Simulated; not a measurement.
# What a change does: single-point calculation on B

System: B (1 atom in the cell).
Method of run 1: DFT, PBEsol, plane waves (420 eV) with PAW, scalar-relativistic, no spin polarisation.

Text and figures count atoms from 1; the logs count them from 0 in places.

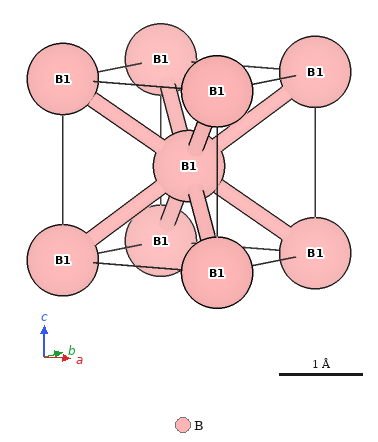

The structure (ball-and-stick view of the cell 2 times as large as that of the calculation, set on its symmetry axes, seen at an oblique angle; atoms are numbered from 1 in the order of the input). Near neighbours in the crystal (not all of them lie inside the picture): B has 8 B at 1.91 Å.

**The input, run 1**
```yaml
crystal:
  lattice:
    - [-1.1011401884, 1.1011401884, 1.1011401884]
    - [1.1011401884, -1.1011401884, 1.1011401884]
    - [1.1011401884, 1.1011401884, -1.1011401884]
  atoms:
    - { symbol: B, position: [0.0, 0.0, 0.0] }
hamiltonian:
  xc: pbesol
  pseudopotentials:
    kind: paw
    paw:
      B: "pseudopotentials/B.paw"
basis:
  ecutwfc: 420
  fft_grid_basis: typed
kpoints:
  mp_grid: { grid: [21, 21, 21], shift: [0, 0, 0] }
magnetization:
  spin_polarized: false
scf:
  occupations: { method: fermi_dirac, width: 0.1 }
  lower_state_search: "off"
output:
  stress: true
```

Hardware: 2 threads of an Arm (aarch64) CPU, shared host.

**Output, shortened to warnings, some set-up lines, iterations and results (run 1)**
```
Warning: [file] the record states the generating functional pbe (its physics header spells it `PBE`), which answers neither for hamiltonian.xc's functional nor for the pbesol family's — results may be inconsistent (PPs are generated against a specific XC)
Basis set: ecut = 420 eV, 87 PW (Γ)
Symmetry: 48 space group operations
k-points: 286 of 9261
Initial density: superposition of atomic densities (neutral atoms: chi_scale 0, normalization atom), corrected by the library's trained network
[...]
SCF iter   1: F=—  HF=-150.943029 eV  |F-HF|=—  |Δ(HF+E_count)|=         —  Δρ=3.41e-3  dr2=2.66e-4  ethr=1.77e-3  ⟨swp⟩=4.5  Hψ=12797  notcnv=0
SCF iter   2: F=—  HF=-150.942939 eV  |F-HF|=—  |Δ(HF+E_count)|=   8.98e-5  Δρ=1.62e-3  dr2=5.79e-5  ethr=8.85e-6  ⟨swp⟩=1.0  Hψ=4005  notcnv=0
SCF iter   3: F=—  HF=-150.942923 eV  |F-HF|=—  |Δ(HF+E_count)|=   1.56e-5  Δρ=5.08e-5  dr2=4.88e-8  ethr=1.93e-6  ⟨swp⟩=1.6  Hψ=1831  notcnv=0
SCF iter   4: F=-150.942923 eV  HF=-150.942923 eV  |F-HF|=3.39e-10  |Δ(HF+E_count)|=   1.93e-8  Δρ=1.05e-5  dr2=1.44e-9  ethr=1.63e-9  ⟨swp⟩=2.1  Hψ=2017  notcnv=0
SCF iter   5: F=-150.942923 eV  HF=-150.942923 eV  |F-HF|=2.36e-12  |Δ(HF+E_count)|=  3.58e-10  Δρ=7.52e-7  dr2=6.58e-12  ethr=4.81e-11  ⟨swp⟩=1.0  Hψ=1624  notcnv=0
SCF iter   6: F=-150.942923 eV  HF=-150.942923 eV  |F-HF|=8.53e-14  |Δ(HF+E_count)|=  3.21e-12  Δρ=4.23e-8  dr2=2.03e-14  ethr=1.00e-12  ⟨swp⟩=1.0  Hψ=4092  notcnv=0
SCF 1 converged in 6 iterations: F = -150.942923 eV  dr2 = 2.03e-14
SCF converged after 6 iterations
Free energy (F): -150.942923 eV
Harris-Foulkes:  -150.942923 eV  (|F-HF|=8.53e-14)
Internal energy: -150.936735 eV  (E = F + TS)
E sigma→0 (E₀):  -150.939829 eV
Entropy (-TS):   -0.006188 eV (-6.188 meV/atom)
Fermi energy:    16.038209 eV
--- Per-component energies (eV) ---
  E_band       = 22.509218
  E_kinetic    = 51.433351
  E_local      = 1.437516  (includes V_loc(G=0)·N_el)
  E_nonlocal   = 11.737058
  E_hartree    = 0.125307
  E_xc         = -33.263844
  E_vxc        = -39.779461  (∫ρ·V_xc dr)
  E_paw        = -75.342493  (= ΣΔE_a)
  E_vpaw       = -2.569858  (= ΣTr[D̂ρ^β])
  E_aug_tail   = -0.000002  (compensation charges beyond the density's cutoff)
  E_ewald      = -107.078338
  E_core_change = 0.014711  (= ΣΔE_core)
  E_smearing   = -0.006188  (= −TS)
  E_closure    = 0.000000  (closes the sum)
  Σ components = -150.942923   (vs F -150.942923, Δ=0.00e0)
--- Stress (GPa, compression-positive) ---
       39.161614       0.000000      -0.000000
       -0.000000      39.161614      -0.000000
        0.000000       0.000000      39.161614
  P = ⅓ Tr σ = 39.1616 GPa (391.616 kbar)
```

The input of run 2 differs as follows (lines with − go, lines with + come):
```diff
-    - [-1.1011401884, 1.1011401884, 1.1011401884]
-    - [1.1011401884, -1.1011401884, 1.1011401884]
-    - [1.1011401884, 1.1011401884, -1.1011401884]
+    - [-1.1789344029, 1.1789344029, 1.1789344029]
+    - [1.1789344029, -1.1789344029, 1.1789344029]
+    - [1.1789344029, 1.1789344029, -1.1789344029]
```

How does run 2 compare with run 1?

With the same functional and potentials, run 2 lies 54.5 meV per atom lower. The pressure goes from 39.16 to −15.41 GPa. The volume per atom goes from 5.34 to 6.55 Å³. The number of SCF iterations is the same. The plane waves at Γ go from 87 to 135.

**Output, shortened to warnings, some set-up lines, iterations and results (run 2)**
```
Warning: [file] the record states the generating functional pbe (its physics header spells it `PBE`), which answers neither for hamiltonian.xc's functional nor for the pbesol family's — results may be inconsistent (PPs are generated against a specific XC)
Basis set: ecut = 420 eV, 135 PW (Γ)
Symmetry: 48 space group operations
k-points: 286 of 9261
Initial density: superposition of atomic densities (neutral atoms: chi_scale 0, normalization atom), corrected by the library's trained network
[...]
SCF iter   1: F=—  HF=-150.997757 eV  |F-HF|=—  |Δ(HF+E_count)|=         —  Δρ=4.98e-3  dr2=9.34e-4  ethr=1.77e-3  ⟨swp⟩=4.4  Hψ=12705  notcnv=0
SCF iter   2: F=—  HF=-150.997452 eV  |F-HF|=—  |Δ(HF+E_count)|=   3.05e-4  Δρ=2.36e-3  dr2=2.05e-4  ethr=3.11e-5  ⟨swp⟩=1.0  Hψ=4004  notcnv=0
SCF iter   3: F=—  HF=-150.997387 eV  |F-HF|=—  |Δ(HF+E_count)|=   6.46e-5  Δρ=9.98e-5  dr2=3.69e-7  ethr=6.84e-6  ⟨swp⟩=1.9  Hψ=1949  notcnv=0
SCF iter   4: F=—  HF=-150.997387 eV  |F-HF|=—  |Δ(HF+E_count)|=   2.13e-7  Δρ=2.20e-5  dr2=1.56e-8  ethr=1.23e-8  ⟨swp⟩=2.1  Hψ=2067  notcnv=0
SCF iter   5: F=-150.997387 eV  HF=-150.997387 eV  |F-HF|=3.22e-11  |Δ(HF+E_count)|=   2.80e-9  Δρ=2.23e-6  dr2=1.57e-10  ethr=5.21e-10  ⟨swp⟩=1.0  Hψ=1642  notcnv=0
SCF iter   6: F=-150.997387 eV  HF=-150.997387 eV  |F-HF|=5.68e-14  |Δ(HF+E_count)|=  2.12e-11  Δρ=1.31e-7  dr2=4.57e-13  ethr=5.22e-12  ⟨swp⟩=1.0  Hψ=4342  notcnv=0
SCF 1 converged in 6 iterations: F = -150.997387 eV  dr2 = 4.57e-13
SCF converged after 6 iterations
Free energy (F): -150.997387 eV
Harris-Foulkes:  -150.997387 eV  (|F-HF|=5.68e-14)
Internal energy: -150.988164 eV  (E = F + TS)
E sigma→0 (E₀):  -150.992775 eV
Entropy (-TS):   -0.009223 eV (-9.223 meV/atom)
Fermi energy:    12.666396 eV
--- Per-component energies (eV) ---
  E_band       = 16.009729
  E_kinetic    = 45.783485
  E_local      = -2.051842  (includes V_loc(G=0)·N_el)
  E_nonlocal   = 11.759558
  E_hartree    = 0.255155
  E_xc         = -31.580972
  E_vxc        = -37.608156  (∫ρ·V_xc dr)
  E_paw        = -75.155685  (= ΣΔE_a)
  E_vpaw       = -2.383623  (= ΣTr[D̂ρ^β])
  E_aug_tail   = -0.000001  (compensation charges beyond the density's cutoff)
  E_ewald      = -100.012571
  E_core_change = 0.014711  (= ΣΔE_core)
  E_smearing   = -0.009223  (= −TS)
  E_closure    = 0.000000  (closes the sum)
  Σ components = -150.997387   (vs F -150.997387, Δ=0.00e0)
--- Stress (GPa, compression-positive) ---
      -15.411920       0.000000      -0.000000
       -0.000000     -15.411920      -0.000000
       -0.000000      -0.000000     -15.411920
  P = ⅓ Tr σ = -15.4119 GPa (-154.119 kbar)
```

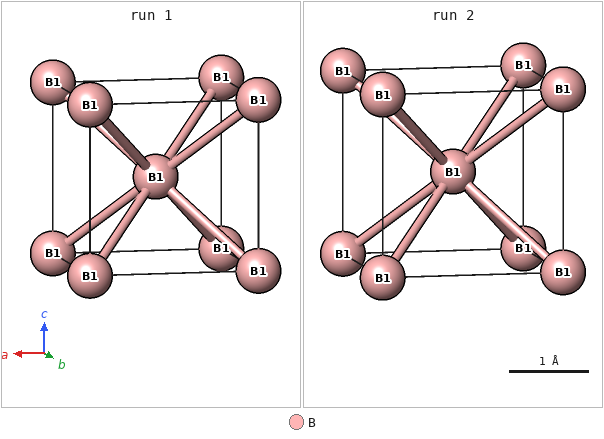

The two input geometries at one scale (ball-and-stick view of the cell 2 times as large as that of the calculation, set on its symmetry axes, seen at an oblique angle). No atom moves by more than 0.005 Å relative to the cell. The volume changes by +22.7 %, with a = b = c 2.202 → 2.358 Å (+7.1 %). Among the contacts that change: B1–B1 1.907 → 2.042 Å.

**The two runs side by side**

| quantity | run 1 | run 2 |
| --- | --- | --- |
| outcome | converged | converged |
| free energy per atom (eV) | −150.9429 | −150.9974 |
| energy per atom, smearing taken to zero (eV) | −150.9398 | −150.9928 |
| pressure (GPa) | 39.16 | −15.41 |
| volume per atom (Å³) | 5.34 | 6.55 |
| SCF iterations | 6 | 6 |
| irreducible k-points | 286 | 286 |
| plane waves at Γ | 87 | 135 |
| wall time (shared host) | 1.2 s | 0.65 s |

For both runs: Warnings: the PAW datasets were made with another functional. For run 1: The cell is under a pressure of 39 GPa at this level, so it is not at its volume of zero pressure. For run 2: The cell is under a tension of 15.4 GPa at this level, so it is not at its volume of zero pressure.
